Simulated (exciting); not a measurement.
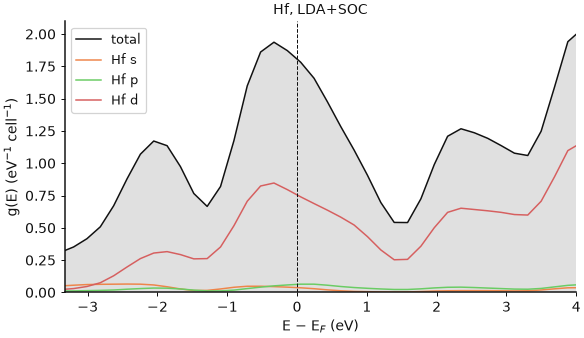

Density of states. Energies are counted from the Fermi level. The partial curves are projected inside the muffin-tin spheres; the rest of the total lies in parts that aren't drawn and between the spheres.

System: simple cubic Hf, space group Pm-3m (No. 221), 1 atom in the cell; cubic a = 2.914 Å.

Level of theory: LDA, all-electron LAPW+lo, shipped species files, valence relativity iora*, spin-orbit coupling, no magnetisation, 9×9×9 k mesh in the self-consistent step, Gaussian smearing of 0.05 eV; code exciting sodium.

### Metal or insulator, and how many states lie at the Fermi level?

It is a metal. The density of states at the Fermi level is about 1.8 per eV and cell (mean within 0.25 eV).

### Which states dominate at the Fermi level?

By projected weight, the states within 0.3 eV of the Fermi level are Hf d (88 %).

The density of states comes from the program's own step for it, whose mesh and broadening can differ from those of the self-consistent step. The cell was built by a generator and needn't be a form met in nature.

Time and hardware: the exciting run behind this needed 89 s on one thread of Arm Neoverse V2. Launch command: `OMP_NUM_THREADS=1 exciting_smp`. The host was shared with other jobs.
